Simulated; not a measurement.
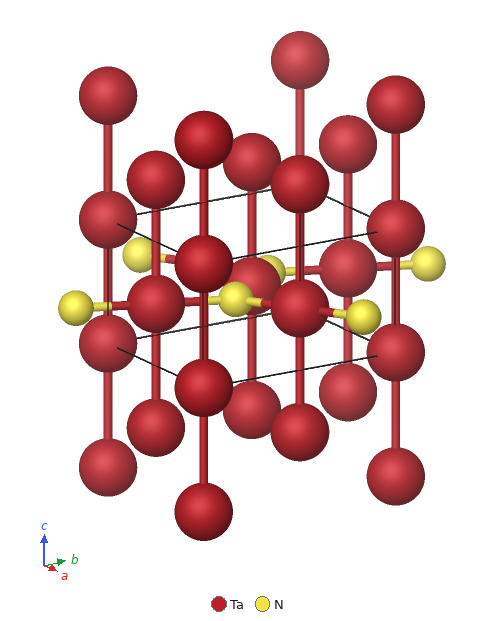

Ball-and-stick model, viewed slightly off an axis. Lines trace the edges of the conventional unit cell. Bonded atoms from the next cells complete the picture. Cell: a = 6.64 Å, b = 6.64 Å, c = 2.85 Å, α = 90.00°, β = 90.00°, γ = 120.00°.

Starting structure: a random cell made by a generator, so it need not be a real form of the compound. Earlier steps of the study may have refined or changed the cell and positions. It was run through an electronic-structure code as a DFT input.

Q: Characterise what is shown.

A: Formula: Ta2N. It belongs to space group P6/mmm (No. 191) and has a primitive hexagonal lattice. The cell has 6 atoms, namely 4 Ta, 2 N. The coordination shell of N holds three Ta in a trigonal planar arrangement at about 1.9 Å. Ta takes two kinds of site: 3g with two Ta and two N in a distorted square planar arrangement (about 2.8 Å to Ta, 1.9 Å to N); 1a with two Ta in a linear arrangement at about 2.8 Å. Some metal-metal contacts may not be counted.

Setup: DFT PBE, scalar-relativistic, plane waves, PAW; plane waves up to 420 eV, k-point mesh 6×6×14, Gaussian smearing of 0.1 eV, no spin polarisation.

Q: Metal, semiconductor or insulator?

A: No gap: in this calculation bands cross the Fermi level.

Q: What does a Bader analysis give?

A: Ta -0.02 to +1.09 e; N -1.62 e.

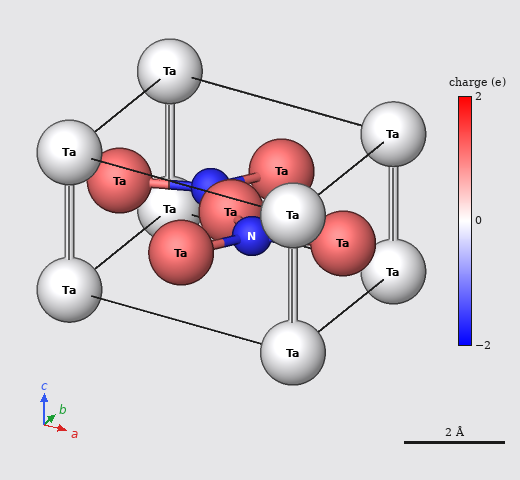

The atoms coloured by those charges. The run's cell of 6 atoms is drawn.

Q: Is the structure in equilibrium?

A: Yes. All forces vanish to within 0.01 eV/Å. The pressure is 0.0 GPa, close to zero.

The PBE single point behind this (6 atoms in its input) took 2.4 min of wall time on one thread of Intel Xeon Platinum 8259CL (Skylake/Cascade Lake), with a peak memory of 0.68 GiB. The command was `dft run input.yaml --threads 1 --pin off --max-ram 2560MiB --backend cpu --events-out ev --progress --plain --runs-dir out`. The host was shared with other jobs. The program was a development build.
